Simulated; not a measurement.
Consider BN.

```
CELL_PARAMETERS angstrom
2.42842 0.00355 -0.74791
-2.43609 4.39753 0.74390
-1.19109 0.00226 4.76498
ATOMIC_POSITIONS crystal
B 0.97522 0.91445 0.81093
B 0.14189 0.08112 0.31093
N 0.34969 0.41445 0.18539
N 0.51635 0.08112 0.68539
B 0.14189 0.58112 0.31093
B 0.97522 0.41445 0.81093
N 0.34969 0.91445 0.18539
N 0.51635 0.58112 0.68539
```

Space group P6₃mc; started from the NiAs prototype, which need not be the ambient phase; changed on purpose from its base cell (shaken).

Level of theory: DFT, PBEsol, plane waves, PAW.

Predict the valence pseudo-density and electron localisation function between the atoms.

Answer. B–N (1.57 Å): ρ is about 1.4 e/Å³ halfway; the ELF peaks at about 0.90 between the atoms: a polar covalent bond.

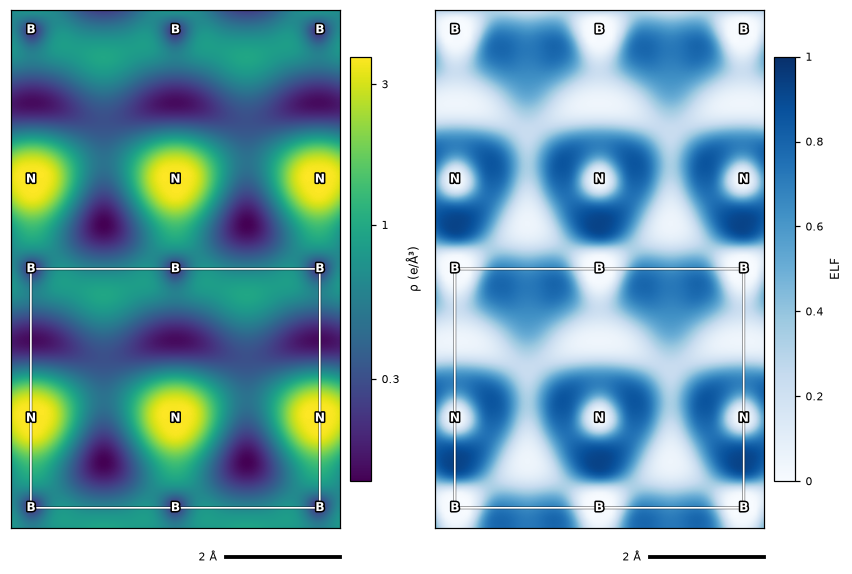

Computed valence pseudo-density and electron localisation function on the (101̄) plane of the calculation cell, in this order. Atoms just off the plane (B, 0.7 Å away and N, 0.7 Å away) can leave unmarked features too.

Timing: the PBEsol relaxation behind this (8 atoms in its input) took 6 min of wall time on 2 threads of Intel Xeon at 2.5 GHz (Skylake/Cascade Lake), with a peak memory of 0.49 GiB. The host was shared, and the program was a development build.
